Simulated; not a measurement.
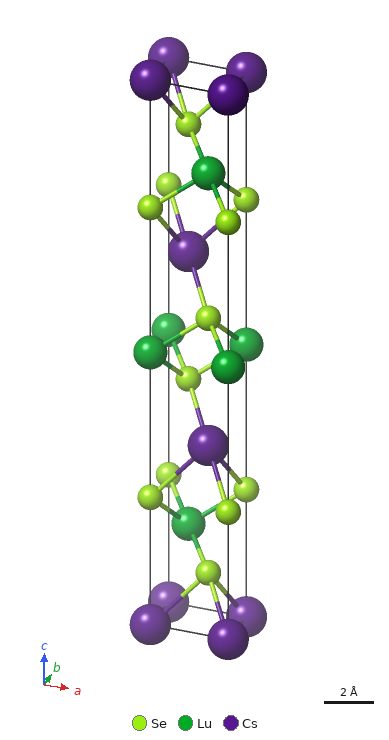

Drawn in the ball-and-stick manner and seen slightly off an axis. One conventional unit cell is framed, with atoms on its boundary repeated. Cell: a = 4.22 Å, b = 4.22 Å, c = 23.11 Å, α = 90.00°, β = 90.00°, γ = 120.00°.

About the cell: it is a generated cell, made by putting these elements into a known structure type (the compound may or may not exist in this form), and it is unrelaxed. It went into a calculation with the program.

### What can be read from this drawing?

The material is CsLuSe2. Space group R-3m (No. 166), lattice rhombohedral (trigonal R). Prototype: α-NaFeO₂ type. With Z = 3, the cell contains 3 Cs, 3 Lu, 6 Se. Se is linked to three Lu and three Cs in a distorted octahedral arrangement (about 2.9 Å to Lu, 3.4 Å to Cs). Lu is coordinated by six Se in an octahedral arrangement at about 2.9 Å. Cs is coordinated by six Se in a distorted octahedral arrangement at about 3.4 Å. With all bonds counted the structure is a three-dimensional framework. Leaving out the bonds to Cs, what remains is LuSe2 layers parallel to (001).

The calculation used DFT, PAW plane waves, PBEsol, with wavefunction cutoff 420 eV, k-points about 0.25 Å⁻¹ apart, Fermi-Dirac smearing of 0.024 eV, no spin polarisation.

### Is the electronic structure metallic or gapped?

A semiconductor at this level, with a gap of 1.66 eV on the k-mesh.

### What charge does Bader's analysis assign to each element?

Cs +0.71 e; Lu +1.83 e; Se -1.27 e.

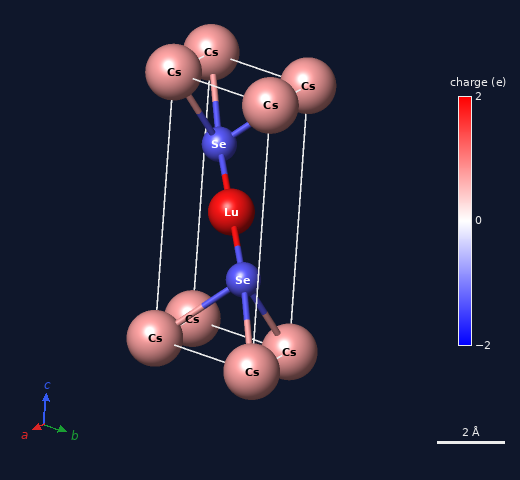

The atoms coloured by those charges. The run's cell of 4 atoms is drawn, so axes and origin can differ from the first picture.

### Is the structure relaxed at this level of theory?

No. The largest force is 0.98 eV/Å, on Se. The pressure is -0.3 GPa. The stress isn't hydrostatic: its largest component is 2.5 GPa in size.

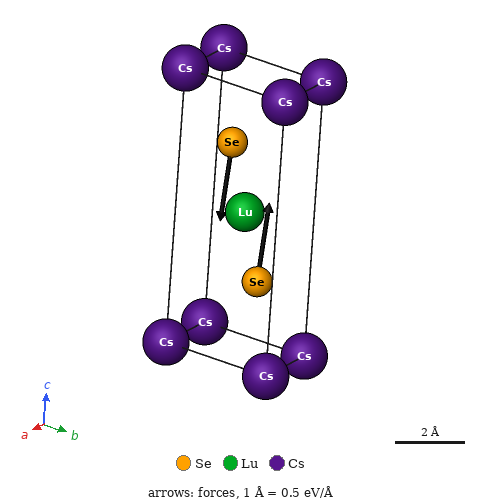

The forces as arrows. The run's cell of 4 atoms is drawn, so axes and origin can differ from the first picture.

The run behind this (4 atoms in its input) took 47 s on one thread (processor not recorded). The program was a development build.
